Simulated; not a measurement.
# BaO (rock salt type): equation of state with several potentials

How well do these 2 set-ups agree on the equation of state of BaO (rock salt type)? Each computes the energy at a row of volumes. Set-ups: unnamed code, hand-made PAW, 1050 eV, 11×11×11 mesh; all-electron LAPW, Dirac semicore, 11×11×11 mesh.

Level of theory: r2SCAN, no spin polarisation. Program: an electronic-structure code (development builds). All values are calculated. Only the values read from the outputs survive; the inputs and commands shown are rebuilt from the list of runs.

## Step 1: The structure

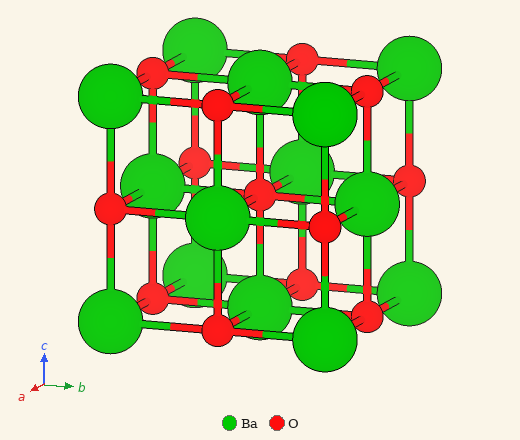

The structure seen slightly off an axis (barium green, oxygen red). The conventional cell is the unit drawn.

```
CELL_PARAMETERS angstrom
0.00000 2.73940 2.73940
2.73940 0.00000 2.73940
2.73940 2.73940 0.00000
ATOMIC_POSITIONS crystal
Ba 0.00000 0.00000 0.00000
O 0.50000 0.50000 0.50000
```

## Step 2: unnamed code, hand-made PAW, 1050 eV, 11×11×11 mesh

The input at 20.557 Å³/atom; the other volumes, 19.91, 21.21, 21.86, 22.50 Å³/atom, scale the cell vectors.

Contents of input.yaml:

```yaml
crystal:
  lattice:
    - [0.0, 2.739401936829, 2.739401936829]
    - [2.739401936829, 0.0, 2.739401936829]
    - [2.739401936829, 2.739401936829, 0.0]
  atoms:
    - { symbol: Ba, position: [0, 0, 0] }
    - { symbol: O, position: [0.5, 0.5, 0.5] }
kpoints:
  mp_grid: { grid: [11, 11, 11] }
hamiltonian:
  xc: r2scan
  pseudopotentials: { kind: paw, source: dft }
scf:
  occupations: { method: fermi_dirac, width: 0.1 }
  convergence: { dr2_threshold: "1e-9 eV" }
  max_iter: 300
output:
  forces: true
  stress: true
basis:
  xc_grid: 2
```

The library behind this input held hand-made PAW files, and the run resolved its cutoff to 1050 eV.

On the command line:

```console
$ dft run input.yaml --threads 1
```

Values read from the outputs:

```tsv
volume (Å³/atom)	free energy (eV/cell)	from the lowest (meV/atom)	pressure (GPa)	SCF cycles
19.908	-6520.9654	24.33	5.98	12
20.557	-6521.0011	6.47	2.92	11
21.207	-6521.0141	0.00	0.34	13
21.856	-6521.0078	3.14	-1.83	14
22.505	-6520.9853	14.40	-3.67	14
```

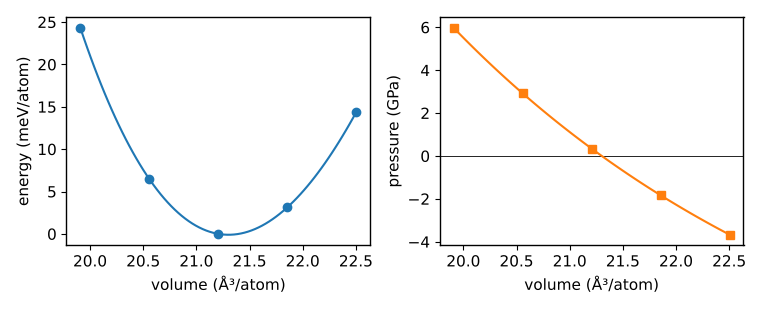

Energy and pressure against volume; lines are the Birch–Murnaghan fit to the energies.

Fit (Birch–Murnaghan, third order): V₀ 21.302 Å³/atom, B₀ 75.7 GPa, B₀′ 4.54.

## Step 3: unnamed code, all-electron LAPW, Dirac semicore, 11×11×11 mesh

The input at 20.557 Å³/atom; the other volumes, 19.91, 21.21, 21.86, 22.50 Å³/atom, scale the cell vectors.

Edit input.yaml of step 2 so:

```diff
@@ -12,3 +12,8 @@
   xc: r2scan
-  pseudopotentials: { kind: paw, source: dft }
+  pseudopotentials:
+    kind: all_electron
+    nuclear_model: point
+    lapw: { basis_error: "0.25 meV" }
+    relativity: scalar
+    dirac_shells: { Ba: ["4p", "3d"] }
 scf:
@@ -20,3 +25 @@
   stress: true
-basis:
-  xc_grid: 2
```

On the command line:

```console
$ dft run input.yaml --threads 2
```

What the runs gave:

```tsv
volume (Å³/atom)	free energy (eV/cell)	from the lowest (meV/atom)	pressure (GPa)	SCF cycles
19.908	-223551.9385	24.41	5.99	9
20.557	-223551.9743	6.51	2.93	10
21.207	-223551.9873	0.00	0.35	9
21.856	-223551.9811	3.10	-1.82	10
22.505	-223551.9587	14.31	-3.66	10
```

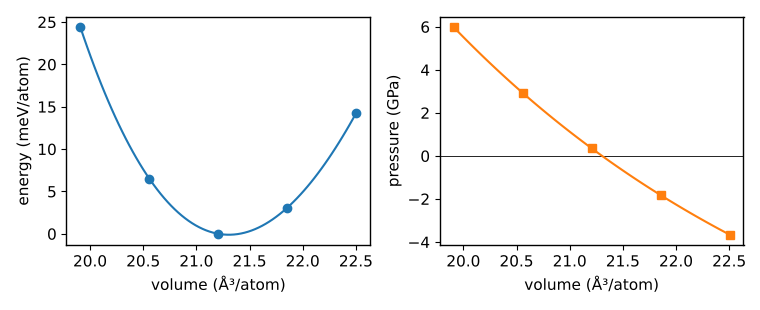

Energy and pressure against volume; lines are the Birch–Murnaghan fit to the energies.

Fit (Birch–Murnaghan, third order): V₀ 21.305 Å³/atom, B₀ 75.7 GPa, B₀′ 4.55.

## Step 4: The set-ups side by side

```
                                                  set-up  V₀ (Å³/atom)  B₀ (GPa)   B₀′  V₀ from the reference (%)
          unnamed, hand-made PAW, 1050 eV, 11×11×11 mesh        21.302      75.7  4.54                      -0.01
All-electron LAPW, Dirac semicore, 11×11×11 mesh        21.305      75.7  4.55                  reference
```

**Reading.** Against the reference, hand-made PAW, 1050 eV, 11×11×11 mesh is off by -0.01 % in volume. The bulk moduli lie within 0.2 % of it. The functional is one and the same, so what differs is numerical: datasets, cores, basis and, where the labels differ, the mesh. The free energies tabled above have each set-up's own zero; only the curves compare.
